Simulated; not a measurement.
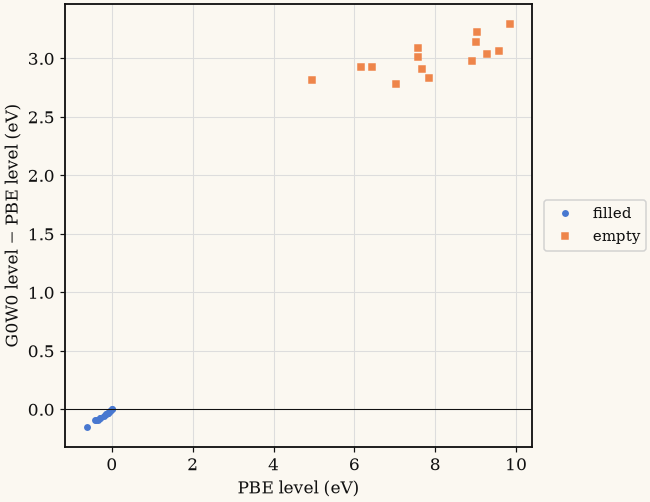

Change of each level from PBE to G0W0 against its PBE energy, both sets counted from their own valence top.

System: zincblende NaCl, space group F-43m (No. 216), 2 atoms in the primitive cell, relaxed with r2SCAN; cubic a = 6.175 Å. Starting point: PBE, built-in PAW set, no spin polarisation, no spin-orbit coupling, 4×4×4 k mesh, 420 eV cutoff, fixed occupations. Many-body step: G0W0 with empty bands 95, screening cutoff 80 eV and frequency treatment contour deformation.

What does G0W0 do to the gap?

Over the k points that were corrected, the smallest gap goes from 4.94 eV in PBE (direct at Γ) to 7.76 eV in G0W0 (direct at Γ), a change of +2.82 eV (+57 %).

Is the correction a rigid shift of the empty levels?

Counted from the valence top, the lowest empty level moves by +2.82 eV at Γ, +2.79 eV at X and +3.08 eV at L; over the 8 points that were corrected the shifts run from +2.79 to +3.08 eV: a spread of 0.29 eV on a mean of 2.91 eV, so one scissor shift describes this level only roughly. The top filled level also moves against the valence top, by −0.09 eV at W.

What are the quasiparticle weights at the band edges?

The quasiparticle weight (renormalisation factor) lies between 0.80 and 0.87 for the top filled and first empty levels.

| k point | PBE direct gap (eV) | G0W0 direct gap (eV) |
| --- | --- | --- |
| Γ | 4.94 | 7.76 |
| X | 7.33 | 10.19 |
| L | 7.66 | 10.77 |

The k mesh is coarse (spacing up to 0.44 Å⁻¹), so the values aren't converged. The usual form of NaCl is rocksalt. Bands, cutoffs and mesh are finite, so these values aren't at the basis limit.

Time and hardware: the run behind this (2 atoms in its input) needed 22 s of wall time on 2 threads (processor not recorded). The command was `dft run input.yaml --threads 2 --pin off --max-ram 3686MiB --backend cpu --events-out ev --progress --plain --runs-dir out`. The program was a development build.
